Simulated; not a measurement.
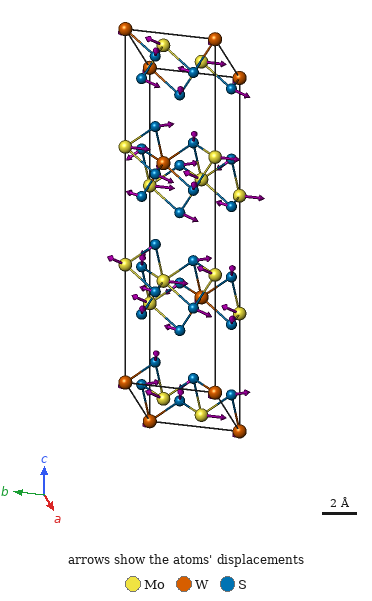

One vibrational mode of crystalline Mo₂WS₆ (a generated structure) at the zone centre. The purple arrows give the relative displacements of the atoms. Style: ball-and-stick. Shown: the conventional cell (3 times the calculation's cell), from a free direction. Lengths and directions refer to the drawn axes.

These are results of an electronic-structure code, DFT PBE, scalar-relativistic, plane waves, PAW, not measurements. Set-up: plane-wave cutoff 420 eV; k-point mesh 6 × 6 × 6; occupations fixed; no spin polarisation.

Frequencies are those without the non-analytic (LO–TO) term.

**Give the symmetry, activity and frequency of this mode.**

This is the E mode (doubly degenerate; one member of the set is drawn) at 219 cm⁻¹, optical level 4 of 16, counted from below, infrared- and Raman-active by symmetry. It mainly bends the Mo–S, S–W bonds; the kinetic energy is shared as Mo 55 %, S 36 %, W 9 %. Its infrared intensity is 0.084 (D/Å)²/amu for the set.

The PBE phonon run behind this needed 54 min of wall time on 4 threads of Intel Xeon at 2.7 GHz, with a peak memory of 4.5 GiB. Command: `dft run input.yaml --threads 4 --pin off --max-ram 8192MiB --backend cpu --events-out ev --progress --plain --runs-dir out`. The host was shared, and the program was a development build.
